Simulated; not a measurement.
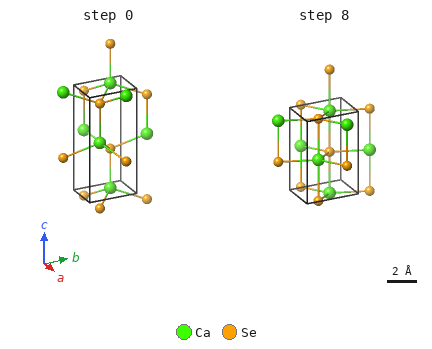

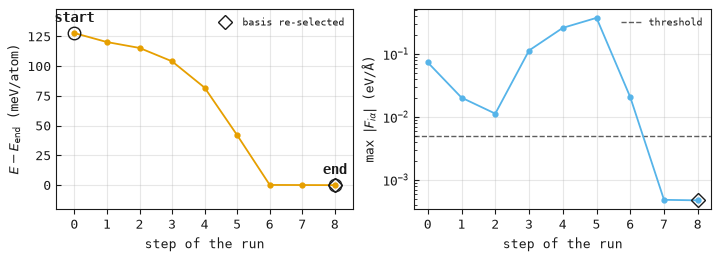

First and last geometry of a relaxation of a crystal of CaSe (built on the wurtzite type), with the history of the run. Style: ball-and-stick. Shown: the cell of the calculation, slightly off an axis.

Theory: DFT, PBE, plane waves, PAW. (plane-wave cutoff 420 eV; k-point mesh 6 × 6 × 4; occupations fermi dirac; smearing width 0.02 eV; no spin polarisation; cell and atoms relaxed; force threshold 0.005 eV/Å)

Read the history and describe the run.

Answer. It converged. The largest moves relative to the cell, 0.37 Å, are those of Ca and Se atoms. Largest moves by element: Ca 0.37 Å, Se 0.37 Å. The drawn cell changes as follows: a = b 4.606 → 5.029 Å (+9.2 %), c 7.521 → 5.895 Å (−21.6 %); the volume changes by −6.6 %. Near-neighbour distances that change, for instance: Ca–Se 4.701 → 2.948 Å, Ca–Se 2.821 → 2.948 Å, Ca–Se 2.821 → 2.903 Å. New near contacts form, among them: Ca–Se (4.70 → 2.95 Å). Bond angles that change, for instance: Se–Ca–Se 109.5° → 90.0°, Ca–Se–Ca 109.5° → 90.0°, Se–Ca–Se 109.5° → 120.0°. The space group (tolerance 0.01 Å) goes from P6_3mc (No. 186) to P6_3/mmc (No. 194). After 7 accepted moves (8 points after the start) the energy has fallen by 128 meV per atom. Largest force component: 0.074 eV/Å at the start, 0.00047 eV/Å at the end. Pressure: 1.10 GPa at the start and 0.01 GPa at the end. The SCF was repeated once at an unchanged geometry on a basis and grid sized afresh for the cell, which shifted the energy by 0.1 meV per atom at most.

Cost: the PBE relaxation behind this (4 atoms in its input) took 43 s on 2 threads of Arm Neoverse V2, with a peak memory of 0.38 GiB. The command was `dft run input.yaml --threads 2 --pin off --max-ram 2211MiB --backend cpu --events-out ev --progress --plain --runs-dir out`. The host was shared, and the program was a development build.
